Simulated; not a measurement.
GaAs

Input

```
crystal:
  lattice:
    - [1.5540612075, 0.8972376565, 4.6187976766]
    - [-1.5540612075, 0.8972376565, 4.6187976766]
    - [0.0, -1.794475313, 4.6187976766]
  atoms:
    - { symbol: Ga, position: [0.0, 0.0, 0.0] }
    - { symbol: As, position: [0.5, 0.5, 0.5] }
basis:
  ecutwfc: 420
kpoints:
  mp_grid: { grid: [24, 24, 24] }
hamiltonian:
  xc: pbe
scf:
  occupations: { method: gaussian, width: 0.1 }
output:
  forces: true
  stress: true
  eigenvalues: true
  write_density: true
  write_potential: true
  elf: true
  volumetric_format: npy
relax:
  adjacent_minimum: "off"
  f_tol: 0.01
  max_steps: 80
  cell: { stress_tol: 0.05 }
```

Launched as:

```sh
dft run input.yaml --threads 1 --pin off --max-ram 2560MiB --backend cpu --events-out ev --progress --plain --runs-dir out
```

Below, planes, directions and counts refer to the conventional cell (a = 2.99 Å, b = 2.99 Å, c = 15.05 Å, α = 90.00°, β = 90.00°, γ = 120.00°).

The fields are those of the relaxed geometry.

Space group R-3m; started from the CuPt (L1_1)_166 prototype, which need not be the ambient phase.

Level of theory: DFT PBE, scalar-relativistic, plane waves, PAW.

Core electrons are frozen (PAW), and the valence fields are smoothed inside the atomic spheres.

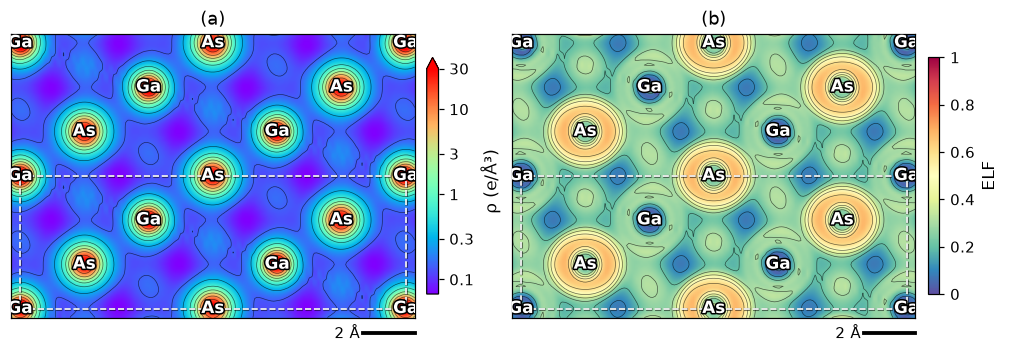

Figure 1. (a) valence charge density (pseudo); (b) ELF on the (110) plane of the conventional cell.

Interpret the plot.

Answer. The section cuts through Ga and As sites. Ga–As (3.05 Å): ρ is about 0.17 e/Å³ halfway; the ELF is about 0.30 at the midpoint. Between the atoms the lowest density in this plane is 0.07 e/Å³. The features right at Ga lie inside the PAW spheres, where the map follows smoothed inner orbitals and isn't to be read closely.

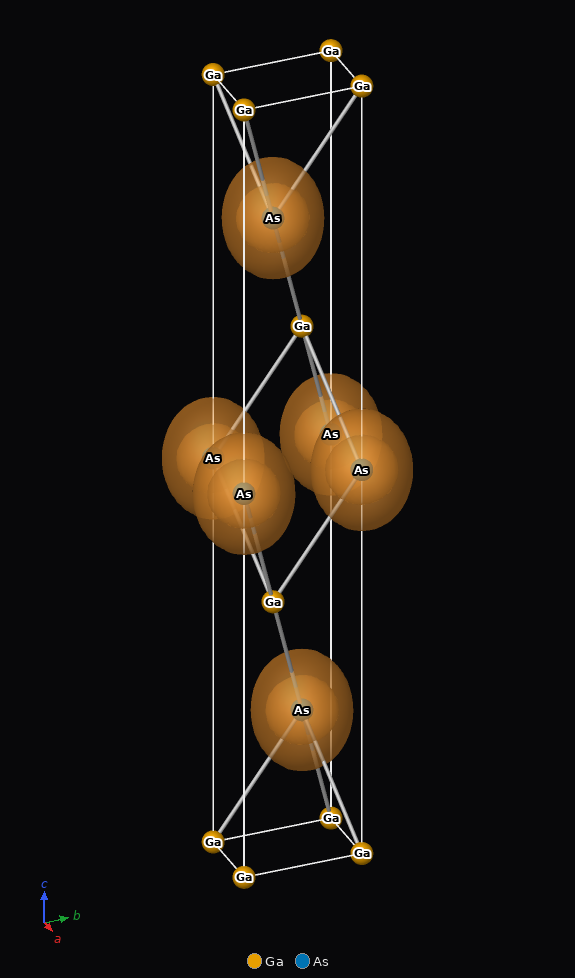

Figure 2. Isosurface of the electron localisation function at 0.6 (orange), seen slightly off an axis. Only the valence region is drawn (cores and ρ < 0.01 e/Å³ removed). Sticks mark near contacts.

What do the ELF domains correspond to?

Answer. At this value the surface marks out three regions wrapped around As (the valence shell of each), counted in one cell of 6 atoms. Regions shared between cells count once.

Metal or insulator at this level of theory?

Answer. It has no gap at the Fermi level at this level of theory.

The PBE cell relaxation behind this (2 atoms in its input) took 4.2 min (wall time) on one thread of Intel Xeon 6975P-C (Granite Rapids), with a peak memory of 1.1 GiB. The host was shared with other jobs. The program was a development build.
